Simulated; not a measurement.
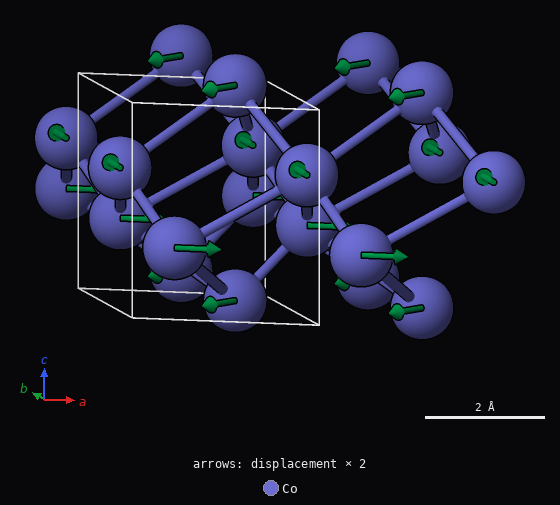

This is a relaxation of crystalline Co (built on the trigonal selenium_152 type) (coarse preliminary run). The starting structure is drawn; green arrows show the displacements (the part carried along by the change of the cell is left out), magnified 2 times.

Style: ball-and-stick. Shown: the cell of the calculation, repeated 2 × 2 × 1 with one cell outlined, slightly off an axis.

Case: trigonal selenium type (P3_121, No. 152).

Level of theory: DFT r2SCAN, scalar-relativistic, plane waves, PAW.

Input
```yaml
crystal:
  lattice:
    - [3.2321793139, 0.0, 0.0]
    - [-1.616089657, 2.7991493955, 0.0]
    - [0.0, 0.0, 3.6670156285]
  atoms:
    - { symbol: Co, position: [0.2254, 0.0, 0.3333333333], spin: 0.99 }
    - { symbol: Co, position: [0.0, 0.2254, 0.6666666667], spin: 0.99 }
    - { symbol: Co, position: [0.7746, 0.7746, 0.0], spin: 0.99 }
basis:
  ecutwfc: 500
kpoints:
  mp_grid: { grid: [6, 6, 6] }
hamiltonian:
  xc: r2scan
scf:
  occupations: { method: gaussian, width: 0.1 }
  lower_state_search: "off"
output:
  forces: true
  stress: true
  eigenvalues: true
  populations: true
magnetization:
  spin_polarized: true
relax:
  adjacent_minimum: "off"
  f_tol: 0.04
  max_steps: 70
  cell: { stress_tol: 0.4 }
```

### Describe the change and its energy.

The largest moves relative to the cell, 0.43 Å, are those of Co1, Co2 and Co3. Co3 goes along [−1 −1 0]. The volume changes by −1.3 %, with a = b 3.232 → 3.959 Å (+22.5 %), c 3.667 → 2.412 Å (−34.2 %). Some distances before and after: Co1–Co1 3.667 → 2.412 Å, Co1–Co2 1.757 → 2.423 Å, Co1–Co2 (another image) 2.543 → 2.423 Å. Bond angles that change, for instance: Co2–Co1–Co3 103.1° → 70.4°, Co2–Co1–Co2 78.9° → 109.6°, Co2–Co1–Co3 99.0° → 70.4°. The space group (tolerance 0.01 Å) goes from P3_121 (No. 152) to R-3m (No. 166). After 14 accepted moves (17 points after the start) the energy has fallen by 2633 meV per atom. The largest force component goes from 12 to 0.00098 eV/Å. The pressure goes from 73.39 to 0.05 GPa. The line search rejected the trial step at point 10 of the run, counted from 0. The SCF was repeated twice at an unchanged geometry on a basis and grid sized afresh for the cell, which shifted the energy by 17.3 meV per atom at most.

The r2SCAN cell relaxation behind this (3 atoms in its input) took 79 s (wall time) on 4 threads (processor not recorded). The program was a development build.
